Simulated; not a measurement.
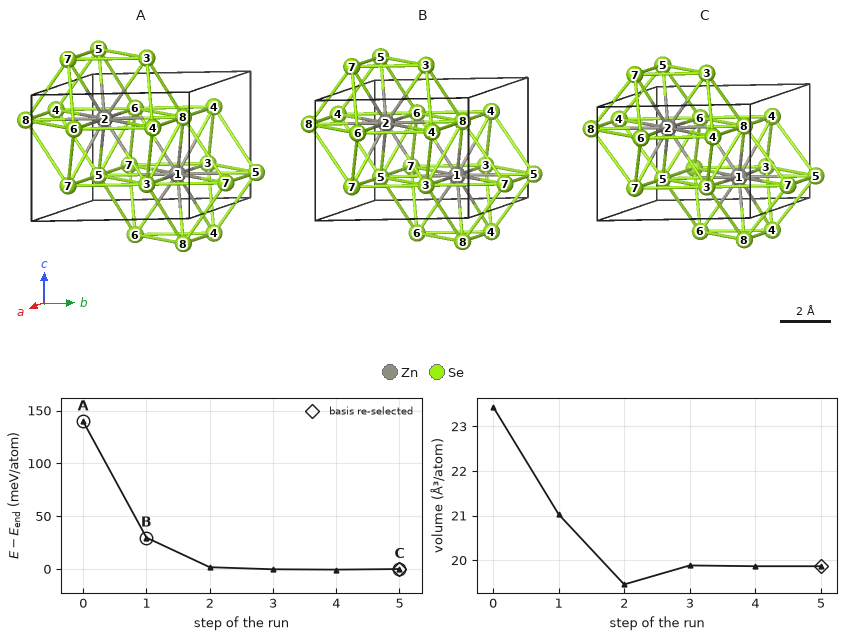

Frames of a relaxation of solid ZnSe3 (built on the Ni3Sn (D0_19)_194 type) (coarse preliminary run), marked on the history of the run. Style: ball-and-stick. Shown: the cell of the calculation, slightly off an axis.

Case: Ni3Sn (D0_19) type (P6_3/mmc, No. 194).

These are results of DFT PBE, scalar-relativistic, plane waves, PAW, not measurements. Set-up: plane-wave cutoff 420 eV; k-point mesh 3 × 3 × 4; occupations gaussian; smearing width 0.1 eV; no spin polarisation; cell and atoms relaxed; force threshold 0.04 eV/Å; at most 70 steps.

**Describe the path.**

The largest moves relative to the cell, 0.10 Å, are those of Se3, Se4, Se5, Se6, Se7 and Se8. Se4 goes along [1 −1 0]. Zn stays in place. The volume changes by −15.3 %, with a = b 6.462 → 6.271 Å (−3.0 %), c 5.187 → 4.667 Å (−10.0 %). Near-neighbour distances that change, for instance: Zn1–Se4 3.192 → 2.888 Å, Se3–Se5 3.224 → 2.948 Å, Se3–Se4 3.197 → 3.021 Å, Zn1–Se3 3.231 → 3.137 Å. The space group stays P6_3/mmc (No. 194). After 4 accepted moves (5 points after the start) the energy has fallen by 140 meV per atom. The largest force component goes from 0.43 to 0.001 eV/Å. Pressure: −7.39 GPa at the start and −0.07 GPa at the end. The SCF was repeated once at an unchanged geometry on a basis and grid sized afresh for the cell, which shifted the energy by 0.5 meV per atom at most. Energy changes below include the shifts from bases selected anew. From step 0 to 1: Se atoms move most (0.05 Å), volume −10.3 %, energy −110 meV per atom. From step 1 to 5: Se atoms move most (0.05 Å), volume −5.5 %, energy −29.8 meV per atom.

```
step  E − E(0), meV/atom  largest force component, eV/Å  pressure, GPa  volume, Å³/atom                      note
   0                0.00                         0.4274          -7.39           23.444                          
   1             -109.93                         0.2938          -3.79           21.031                          
   2             -137.95                         0.0734           1.32           19.459                          
   3             -139.92                         0.0036          -0.15           19.885                          
   4             -140.24                         0.0006          -0.07           19.867                          
   5             -139.70                         0.0010          -0.07           19.867  same geometry, new basis
```

Run time: the PBE cell relaxation behind this (8 atoms in its input) needed 23 s of wall time on one thread of AMD EPYC 9R45 (Zen 5), with a peak memory of 0.53 GiB. Command: `dft run input.yaml --threads 1 --pin off --max-ram 2560MiB --backend cpu --events-out ev --progress --plain --runs-dir out`. The host was shared with other jobs. The program was a development build.
